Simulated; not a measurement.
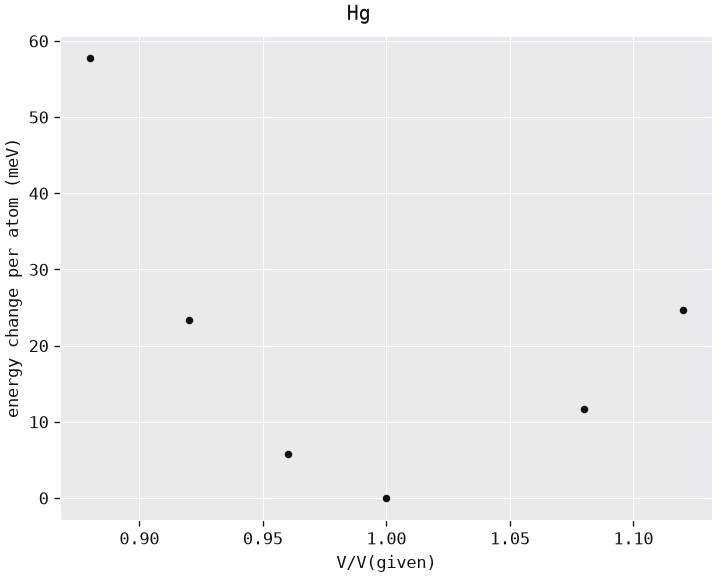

The plot gives the computed energy change per atom against V/V(given) for Hg, space group Im-3m (No. 229).

Cell as given: a = 3.140 Å, b = 3.140 Å, c = 3.140 Å, α = 109.47°, β = 109.47°, γ = 109.47°; 1 atom.

Method: plane-wave DFT, scalar-relativistic PAW made under PBE with cores redone for the functional, no dispersion; the given relaxed cell is scaled uniformly, energy at zero smearing counts from the unscaled cell, pressure at the given Fermi-Dirac smearing is positive in compression. Level: PBEsol, no spin polarisation.

- wave cutoff: 420 eV
- smearing width: 0.1 eV
- k mesh: 14×14×14

V(given) is 23.84 Å³/atom.

The point at V/V(given) 1.04 is left out of the plot. What does the calculation give there?

```json
{"V/V(given)": "1.04", "energy change per atom (meV)": "2.80"}
```

Timing: 7 timed runs behind this (PBEsol equation of state) took 1.1 to 1.6 s of wall time each (median 1.1 s), on 2 threads of Arm Neoverse V1. The hosts were shared, so the times are rough. The program was a development build.
